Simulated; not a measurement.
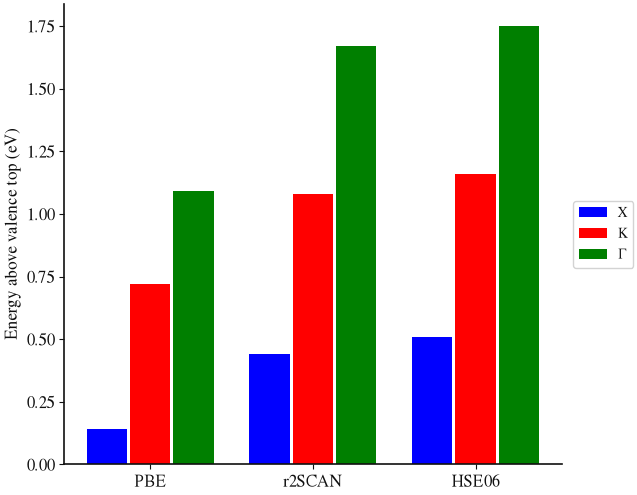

Lowest conduction level at each named k point, counted from the valence-band top at Γ, by several methods on one cell of antifluorite-type Mg2Ge, space group Fm-3m (No. 225), 3 atoms in the primitive cell, relaxed with r2SCAN; cubic a = 6.366 Å. All runs are without spin-orbit coupling and carry no moments.

### Does HSE06 shift these levels rigidly from PBE?

The shifts are +0.37 eV at X, +0.44 eV at K and +0.66 eV at Γ, and at points that aren't plotted +0.58 eV (L) and +0.51 eV (W): over the named points that both runs hold, a spread of 0.29 eV on a mean of 0.51 eV, so one shift doesn't describe them.

### How do the methods rank at X?

From low to high: PBE 0.14, r2SCAN 0.44, HSE06 0.51 eV. Too close to rank are r2SCAN against HSE06 (different meshes and cutoffs).

### Do the methods agree on which of these conduction levels is lowest?

Yes: all put it at X.

```csv
method,program,X (eV),K (eV),Γ (eV)
PBE,unnamed code,0.14,0.72,1.09
r2SCAN,unnamed code,0.44,1.08,1.67
HSE06,unnamed code,0.51,1.16,1.75
```

Settings. PBE: built-in PAW set, 8×8×8 k mesh, 420 eV cutoff, Fermi-Dirac smearing of 0.02 eV. r2SCAN: built-in PAW set, 8×8×8 k mesh, 500 eV cutoff, Fermi-Dirac smearing of 0.02 eV. HSE06: built-in PAW set, 6×6×6 k mesh, 420 eV cutoff, Fermi-Dirac smearing of 0.02 eV.

Spin-orbit coupling is left out, which matters for Ge. The cell was built by a generator and needn't be a form met in nature. LDA, GGA and most meta-GGA functionals understate gaps. r2SCAN and HSE06: the PAW data sets were made with another functional.

Wall-clock times with 3 atoms in the input: PBE band structure, 2.2 s; r2SCAN single point, 4.1 s; HSE06 single point, 74 s. They ran on 2 threads of AMD EPYC 7R13 (Zen 3). Launch command: `dft run input.yaml --threads 2 --pin off --max-ram 2211MiB --backend cpu --events-out ev --progress --plain --runs-dir out`. Each time covers all that its run computed. The hosts were shared with other jobs. The program was a development build.
